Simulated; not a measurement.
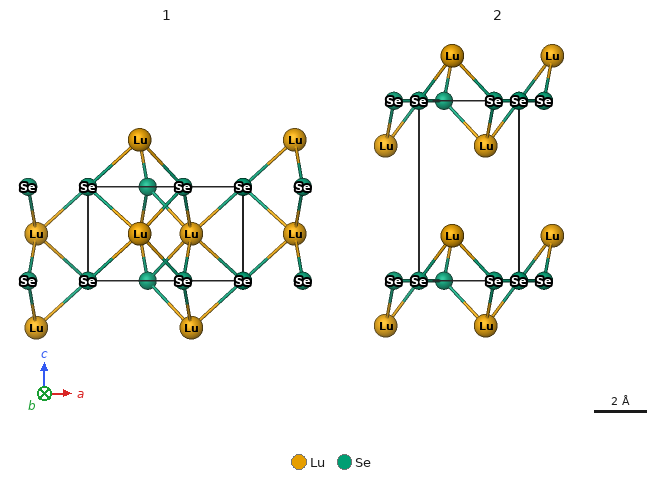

Two geometries of solid Lu₂Se₃ (a generated structure, set up in P321) (coarse preliminary run), drawn at one scale. One is the start of a relaxation, the other its converged end. Style: ball-and-stick. Shown: the cell of the calculation, along the b axis.

The calculation used DFT PBE, scalar-relativistic, plane waves, PAW. Set-up: plane-wave cutoff 420 eV; k-point mesh 6 × 6 × 4; occupations gaussian; smearing width 0.1 eV; no spin polarisation; cell and atoms relaxed; force threshold 0.04 eV/Å; at most 70 steps.

Which one is relaxed?

Answer. Structure 1 is the relaxed one. After 23 accepted moves (25 points after the start) the energy has fallen by 21.908 eV per cell of the calculation. Largest force component: 22 eV/Å at the start, 0.022 eV/Å at the end. Pressure: 59.64 GPa at the start and 0.34 GPa at the end. At 2 points the geometry stayed and the basis and grid were re-selected for the new cell (energy shift of 0.989 eV per cell of the calculation at most each time). The largest moves relative to the cell, 0.94 Å, are those of Se atoms. Largest moves by element: Se 0.94 Å, Lu 0.91 Å. Cell: a = b 4.478 → 6.938 Å (+54.9 %), c 6.973 → 3.638 Å (−47.8 %). Volume +25.3 %. Among the contacts that change: Se–Se 1.939 → 4.630 Å, Lu–Se 5.502 → 2.820 Å, Se–Se 2.962 → 3.733 Å, Lu–Se 2.442 → 2.820 Å. New near contacts form: Lu–Se (5.50 → 2.82 Å). Near contacts open: Se–Se (1.94 → 4.63 Å). Bond angles that change, for instance: Lu–Se–Lu 125.4° → 147.2°, Se–Lu–Se 74.7° → 82.9°. The space group (tolerance 0.01 Å) goes from P321 (No. 150) to P-62m (No. 189).

Limits of the set-up: without a dispersion correction the spacing of layers or molecules that only dispersion holds together is unreliable.

Time and hardware: the PBE cell relaxation behind this (5 atoms in its input) took 8 min (wall time) on one thread of Intel Xeon Platinum 8375C (Ice Lake), with a peak memory of 0.54 GiB. The command was `dft run input.yaml --threads 1 --pin off --max-ram 2560MiB --backend cpu --events-out ev --progress --plain --runs-dir out`. The host was shared with other jobs. The program was a development build.
